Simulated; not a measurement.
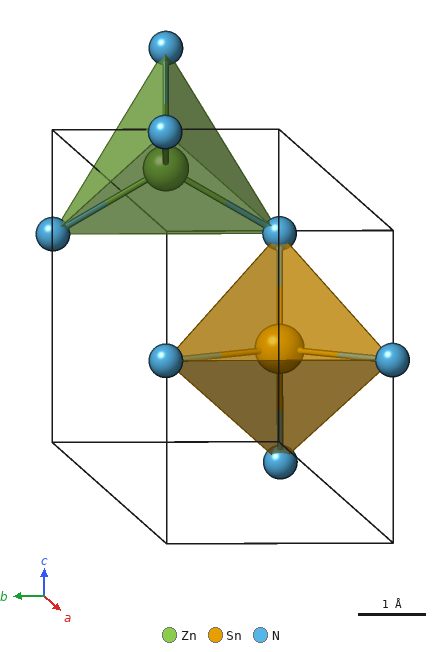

This is crystalline ZnSnN$_{2}$ (a generated structure, set up in P3m1) at its r2SCAN-relaxed geometry. A polyhedral model of the cell of the calculation, seen from a free direction.

These are results of DFT, r2SCAN, plane waves, PAW, not measurements. (plane-wave cutoff 500 eV; k-point mesh 12 × 12 × 6; occupations fermi dirac; smearing width 0.02 eV; no spin polarisation)

Now this is done to it. The cell is strained by −2.9 % along c and +4.0 % across it (volume +5.0 %). The atoms and the free axis were relaxed with r2SCAN under that strain, and this is a single point on that geometry.

The input:
```yaml
crystal:
  lattice:
    - [3.5240071028, 0.0, 0.0]
    - [-1.7620035514, 3.0518796742, 0.0]
    - [0.0, 0.0, 5.3074296831]
  atoms:
    - { symbol: Zn, position: [0.3333333333, 0.6666666667, -0.0202984482] }
    - { symbol: Sn, position: [0.6666666667, 0.3333333333, 0.50716808] }
    - { symbol: "N", position: [0.3333333333, 0.6666666667, 0.3738150764] }
    - { symbol: "N", position: [0.6666666667, 0.3333333333, 0.8893152916] }
kpoints:
  mp_grid: { grid: [12, 12, 6] }
  band_path:
    path:
      - [0.0, 0.0, 0.0]
      - [0.5, 0.0, 0.0]
      - [0.3333333333, 0.3333333333, 0.0]
      - [0.0, 0.0, 0.5]
      - [0.5, 0.0, 0.5]
      - [0.3333333333, 0.3333333333, 0.5]
      - [-0.078125, 0.0, -0.043294]
    npoints: 1
hamiltonian:
  xc: r2scan
scf:
  occupations: { method: fermi_dirac, width: 0.02 }
  n_extra_bands: 5
output:
  forces: true
  stress: true
  eigenvalues: true
```

Launched with:
```bash
dft run input.yaml --threads 2 --pin off --max-ram 2211MiB --backend cpu --events-out ev --progress --plain --runs-dir out
```

Question: What is the effect?

Answer: Near-neighbour distances before and after: N–Zn 2.033 → 2.090 Å, N–Sn 2.112 → 2.154 Å, N–Sn 2.017 → 2.028 Å, N–Zn 2.100 → 2.092 Å. The space group stays P3m1 (No. 156). The energy rises by 38.1 meV per atom. The pressure goes from 0.0 to −7.0 GPa. The principal stresses (compression positive) are 0.0 GPa along c and −10.5 GPa across it. The forces stay under 0.01 eV/Å.

Drawn alike, the variant:

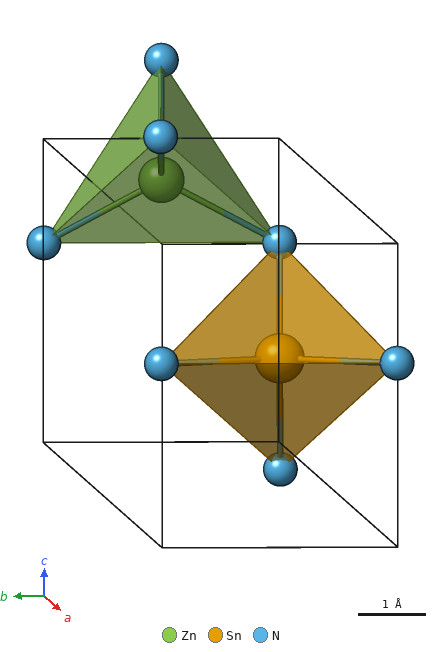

Two timed runs behind this (r2SCAN single point; inputs of 4 atoms) needed 18 s of wall time each, on 2 threads of Intel Xeon Platinum 8259CL (Skylake/Cascade Lake). The hosts were shared, so the times are rough. The program was a development build.
